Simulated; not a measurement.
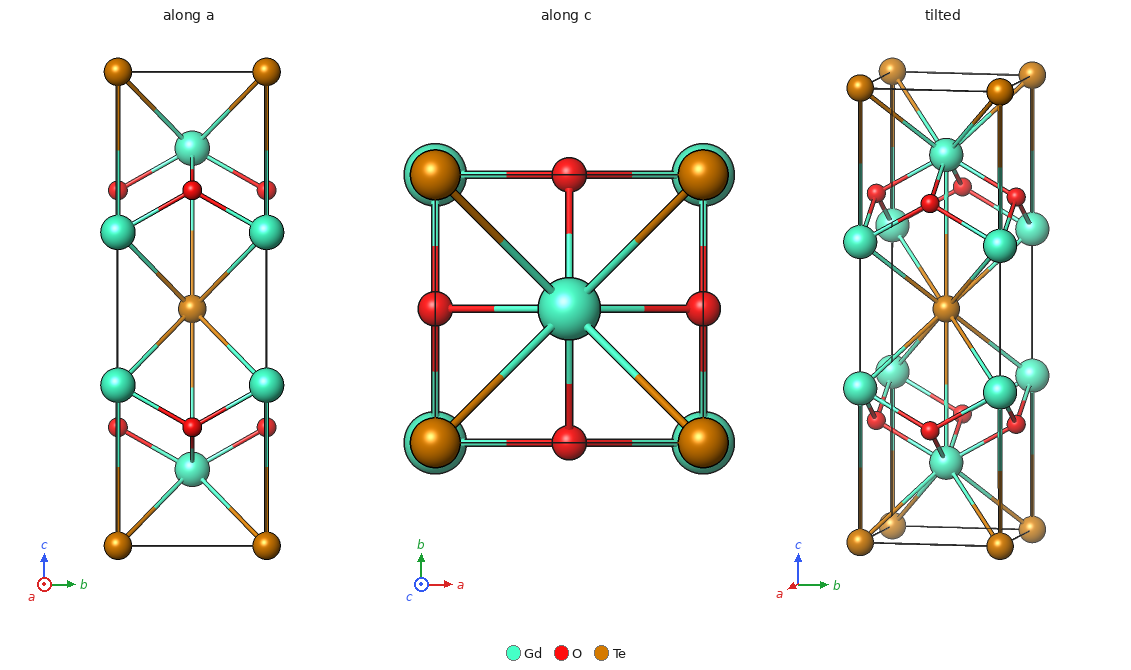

The image is a ball-and-stick drawing of a crystal, viewed along the a axis, along the c axis and slightly off an axis. The frame is the conventional unit cell; atoms at its boundary are shown with their periodic copies.

Counted as bonded: Gd–O up to 2.88 Å, Gd–Te up to 4.34 Å (cut-off distances).

### Find the formula by counting the atoms in the cell.

Gd$_{2}$TeO$_{2}$. The cell holds 4 Gd, 2 Te, 4 O, counting shared atoms by their share.

### What lattice type does the structure have?

Body-centred tetragonal.

### What space-group symmetry does the structure have?

I4/mmm (No. 139), with Gd on 4e, O on 4d and Te on 2a.

### Which known structure type is this?

ThCr₂Si₂ type.

Starting structure: a structure type known for this compound. Earlier steps of the study may have refined or changed the cell and positions. A calculation with the program used it as input.

Run time: the PBE single point with spin-orbit coupling behind this (5 atoms in its input) took 56 s of wall time on 4 threads of AMD EPYC 9R45 (Zen 5), with a peak memory of 2 GiB. The host was shared with other jobs. The program was a development build.
